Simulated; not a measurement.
# Calculations on Be$_{16}$H

Part 1: Relaxation

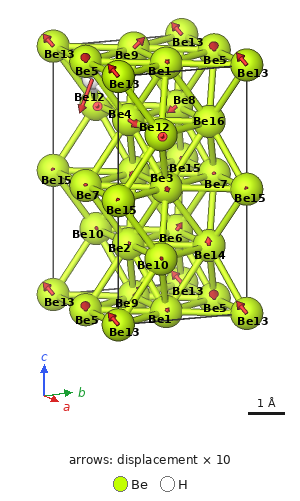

A relaxation of a defect cell of composition Be$_{16}$H. The starting structure is drawn; red arrows show the displacements, 10 times their true length.

Style: ball-and-stick. Shown: the cell of the calculation, slightly off an axis.

It is an interstitial H in hcp Be. The run was meant to prepare an end point of a later path (interstitial hop) calculation, from a guessed geometry; whether the relaxed structure still is that end point isn't judged here.

All numbers below come from an electronic-structure code, DFT PBE, scalar-relativistic, plane waves, PAW. Settings: plane-wave cutoff 420 eV; k-point mesh 5 × 5 × 3; occupations fermi dirac; smearing width 0.15 eV; no spin polarisation; atoms relaxed in a fixed cell; force threshold 0.03 eV/Å; at most 60 steps.

Question: Which element moves most?

Answer: Hydrogen: up to 0.11 Å, against 0.05 Å for beryllium.

Question: Describe the change and its energy.

Answer: The largest move is that of the H atom, 0.11 Å along [1 −3 −3]. Largest moves by element: H 0.11 Å, Be 0.05 Å. The cell doesn't change. Near-neighbour distances that change, for instance: Be–H 1.500 → 1.638 Å, Be–H 1.550 → 1.643 Å, Be–Be 2.229 → 2.297 Å, Be–Be 2.290 → 2.356 Å. Bond angles that change, for instance: Be–H–Be 97.3° → 91.7°. After 3 accepted moves (4 points after the start) the energy has fallen by 0.103 eV per cell of the calculation. Largest force component: 0.53 eV/Å at the start, 0.0061 eV/Å at the end. 1 step only repeated the SCF at the same geometry.

Limits of the set-up: the periodic images lie only 4.0 Å apart, so the values are limited by the cell's size.

Part 2: Relaxation

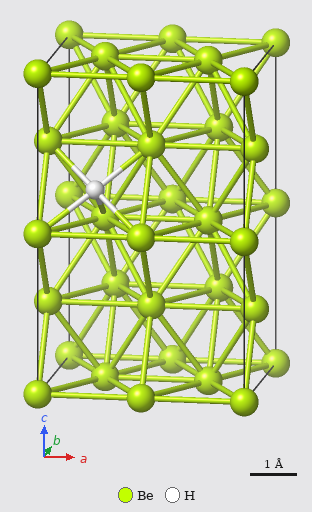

This is the input geometry for a relaxation of a defect cell of composition Be16H. Style: ball-and-stick. Shown: the cell of the calculation, slightly off an axis.

It is an interstitial H in hcp Be. The run was meant to prepare an end point of a later path (interstitial hop) calculation, from a guessed geometry; whether the relaxed structure still is that end point isn't judged here.

Method: DFT PBE, scalar-relativistic, plane waves, PAW.

The input:
```yaml
crystal:
  lattice:
    - [-2.29, -3.966396, 0.0]
    - [3.435, -1.983198, 0.0]
    - [0.0, 0.0, 7.17686]
  atoms:
    - { symbol: Be, position: [0.75000007, 0.50000004, 0.0] }
    - { symbol: Be, position: [0.50000004, 0.33333336, 0.25] }
    - { symbol: Be, position: [0.75000007, 0.50000004, 0.5] }
    - { symbol: Be, position: [0.50000004, 0.33333336, 0.75] }
    - { symbol: Be, position: [0.50000003, 2.0e-08, 0.0] }
    - { symbol: Be, position: [0.25000004, 0.83333336, 0.25] }
    - { symbol: Be, position: [0.50000003, 2.0e-08, 0.5] }
    - { symbol: Be, position: [0.25000004, 0.83333336, 0.75] }
    - { symbol: Be, position: [0.25000003, 0.50000002, 0.0] }
    - { symbol: Be, position: [1.0e-08, 0.33333334, 0.25] }
    - { symbol: Be, position: [0.25000003, 0.50000002, 0.5] }
    - { symbol: Be, position: [1.0e-08, 0.33333334, 0.75] }
    - { symbol: Be, position: [0.0, 0.0, 0.0] }
    - { symbol: Be, position: [0.75000008, 0.83333338, 0.25] }
    - { symbol: Be, position: [0.0, 0.0, 0.5] }
    - { symbol: Be, position: [0.75000008, 0.83333338, 0.75] }
    - { symbol: H, position: [0.25316217, 0.15956659, 0.62391299] }
basis:
  ecutwfc: 420.0
kpoints:
  mp_grid: { grid: [5, 5, 3] }
hamiltonian:
  xc: pbe
scf:
  occupations: { method: fermi_dirac, width: 0.15 }
  lower_state_search: "off"
relax:
  f_tol: 0.03
  max_steps: 60
  adjacent_minimum: "off"
```

Launched with:
```bash
dft run input.yaml --threads 1 --pin off --max-ram 3072MiB --backend cpu --events-out ev --progress --plain --runs-dir out
```

Predict the outcome.

Answer. The largest move is that of Be7, 0.049 Å roughly along [2 −2 −1]. Largest moves by element: Be 0.049 Å, H 0.031 Å. The cell doesn't change. Some distances before and after: Be7–H17 1.571 → 1.645 Å, Be12–Be15 2.229 → 2.296 Å, Be4–Be12 2.290 → 2.356 Å, Be4–Be12 (another image) 2.290 → 2.224 Å. The energy falls by 78.6 meV per cell of the calculation in 4 geometry steps. The largest force component goes from 0.49 to 0.0019 eV/Å. Cost: 42 s on 1 thread of Arm Neoverse V2, on a shared host, peak memory 0.4 GiB.

History of the run:

```json
{"step": "0", "E − E(0), meV/atom": "0.00", "largest force component, eV/Å": "0.4934"}
{"step": "1", "E − E(0), meV/atom": "-3.49", "largest force component, eV/Å": "0.2338"}
{"step": "2", "E − E(0), meV/atom": "-4.60", "largest force component, eV/Å": "0.0369"}
{"step": "3", "E − E(0), meV/atom": "-4.60", "largest force component, eV/Å": "0.0303"}
{"step": "4", "E − E(0), meV/atom": "-4.62", "largest force component, eV/Å": "0.0019"}
```

The structure at the end:

```xyz
17
Lattice="-2.2900 -3.9664 0.0000 3.4350 -1.9832 0.0000 0.0000 0.0000 7.1769" Properties=species:S:1:pos:R:3 pbc="T T T"
Be    0.0042   -3.9698    0.0213
Be    0.0008   -2.6482    1.7965
Be    0.0036   -3.9694    3.5833
Be    0.0002   -2.6834    5.4083
Be    2.2832   -3.9659    7.1737
Be    2.3020   -2.6522    1.7765
Be    2.2533   -3.9844    3.5618
Be    2.2599   -2.6278    5.4057
Be    1.1292   -1.9750    0.0169
Be   -1.1421   -4.6276    1.7964
Be    1.1712   -1.9993    3.5643
Be   -1.1119   -4.6095    5.4083
Be    1.1404   -5.9454    7.1737
Be    1.1370   -4.6239    1.7719
Be    1.1414   -5.9103    3.5618
Be    1.1380   -4.6244    5.3870
H    -0.0020   -1.3219    4.4852
```

Limits of the set-up: the periodic images lie only 4.0 Å apart, so the values are limited by the cell's size.

Part 3: Path

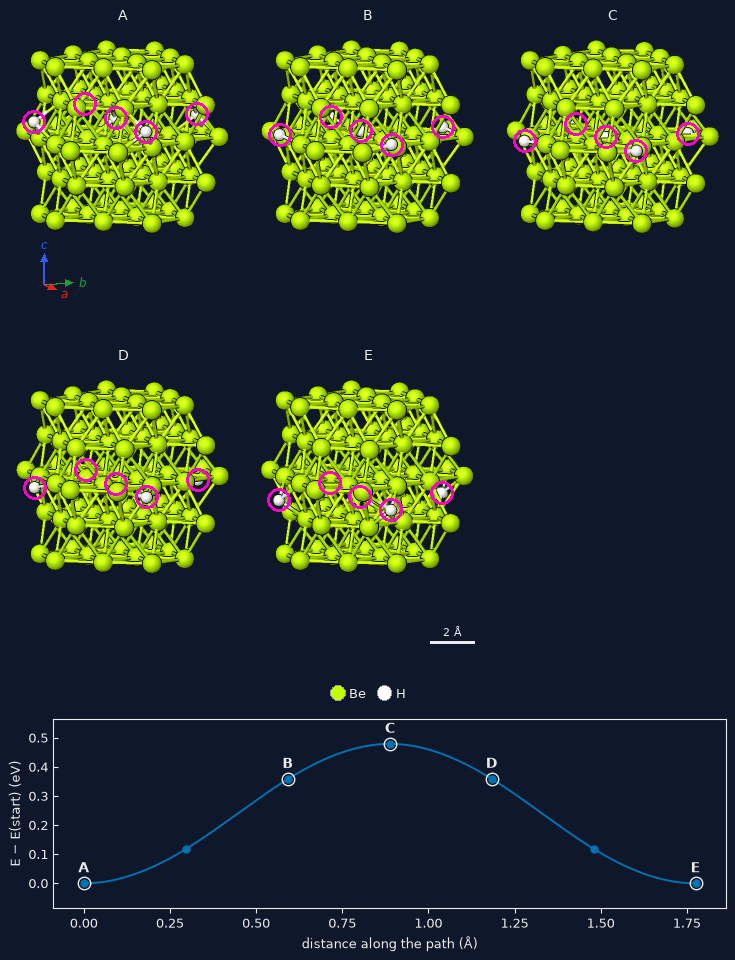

A search for the minimum-energy path of Be with an interstitial H (17 atoms in the cell) by the nudged elastic band. Images are numbered from 0 (start) to 6 (end). Frames A to E are images 0, 2, 3, 4, 6. The picture is a ball-and-stick view of the atoms within 5.1 Å of the middle of the path, seen slightly off an axis. The moving atom is ringed, with any periodic copies. Bonds to atoms that aren't drawn are left out.

These are results of DFT PBE, scalar-relativistic, plane waves, PAW, not measurements.

Input
```yaml
crystal:
  lattice:
    - [-2.29, -3.966396, 0.0]
    - [3.435, -1.983198, 0.0]
    - [0.0, 0.0, 7.17686]
  atoms:
    - { symbol: Be, position: [0.74968112, 0.50249485, 0.00145178] }
    - { symbol: Be, position: [0.50024345, 0.33532571, 0.25044473] }
    - { symbol: Be, position: [0.74971047, 0.50221735, 0.49776999] }
    - { symbol: Be, position: [0.5069572, 0.33929316, 0.74719486] }
    - { symbol: Be, position: [0.50703733, -0.00427259, 0.00443669] }
    - { symbol: Be, position: [0.2497123, 0.83827887, 0.25319441] }
    - { symbol: Be, position: [0.50022378, -0.00060409, 0.50117812] }
    - { symbol: Be, position: [0.24984847, 0.82582614, 0.74748444] }
    - { symbol: Be, position: [0.24992343, 0.50909892, 0.00418428] }
    - { symbol: Be, position: [-0.00072457, 0.33530197, 0.25042786] }
    - { symbol: Be, position: [0.24975051, 0.49639998, 0.49845457] }
    - { symbol: Be, position: [-0.0075169, 0.33960024, 0.74716256] }
    - { symbol: Be, position: [-0.00751299, -0.00460935, 0.00447503] }
    - { symbol: Be, position: [0.74968488, 0.83247244, 0.2537946] }
    - { symbol: Be, position: [-0.00070528, -0.00058913, 0.50119987] }
    - { symbol: Be, position: [0.74964267, 0.83254259, 0.75012075] }
    - { symbol: H, position: [0.24924354, 0.16743385, 0.87596136] }
basis:
  ecutwfc: 420.0
kpoints:
  mp_grid: { grid: [5, 5, 3] }
hamiltonian:
  xc: pbe
scf:
  occupations: { method: fermi_dirac, width: 0.15 }
  lower_state_search: "off"
neb:
  images: 5
  f_tol: 0.05
  initial_path: idpp
  max_iterations: 26
  final_atoms:
    - { symbol: Be, position: [0.75018737, 0.50134696, 0.00297029] }
    - { symbol: Be, position: [0.50066313, 0.33400252, 0.25031615] }
    - { symbol: Be, position: [0.75018754, 0.50116118, 0.49927968] }
    - { symbol: Be, position: [0.50738162, 0.33830401, 0.75357699] }
    - { symbol: Be, position: [0.50065366, -0.00153431, -0.00044291] }
    - { symbol: Be, position: [0.25019085, 0.83695115, 0.24753427] }
    - { symbol: Be, position: [0.50741127, -0.0057376, 0.49629487] }
    - { symbol: Be, position: [0.25018208, 0.82469037, 0.75321164] }
    - { symbol: Be, position: [0.25018631, 0.49551377, 0.00235228] }
    - { symbol: Be, position: [-0.00028934, 0.33399226, 0.25030917] }
    - { symbol: Be, position: [0.25018067, 0.50774387, 0.49664248] }
    - { symbol: Be, position: [-0.00700762, 0.3382959, 0.75357663] }
    - { symbol: Be, position: [-0.00028414, -0.00153124, -0.00044096] }
    - { symbol: Be, position: [0.75019081, 0.83114023, 0.24689571] }
    - { symbol: Be, position: [-0.00702556, -0.00573777, 0.49628803] }
    - { symbol: Be, position: [0.75018447, 0.83143053, 0.75060114] }
    - { symbol: H, position: [0.25016963, 0.16620181, 0.62494752] }
  order_check: true
```

Command:
```bash
dft run input.yaml --threads 1 --pin off --max-ram 3072MiB --backend cpu --events-out ev --progress --plain --runs-dir out
```

### Describe the mechanism and the energy profile.

The two ends have the same energy, and the highest point, image 3, lies 0.48 eV above the start. The H atom travels furthest, 1.80 Å from end to end, along −c, on a straight line. At the highest image its nearest neighbour (Be) is 1.39 Å away, against 1.64 Å at the start, and the surrounding atoms stand up to 0.05 Å off the mean of their end positions. The band converged in 9 iterations. The largest component of the band force went from 1.3 to 0.035 eV/Å. The climbing image converged on the top of the path. A check of its curvatures found one unstable direction (−3 eV/Å²), as a transition state must have.

Limits of the set-up: the periodic images lie only 4.0 Å apart, so the values are limited by the cell's size.

Cost: 14 min on 1 thread of Arm Neoverse V2, on a shared host, peak memory 0.77 GiB.
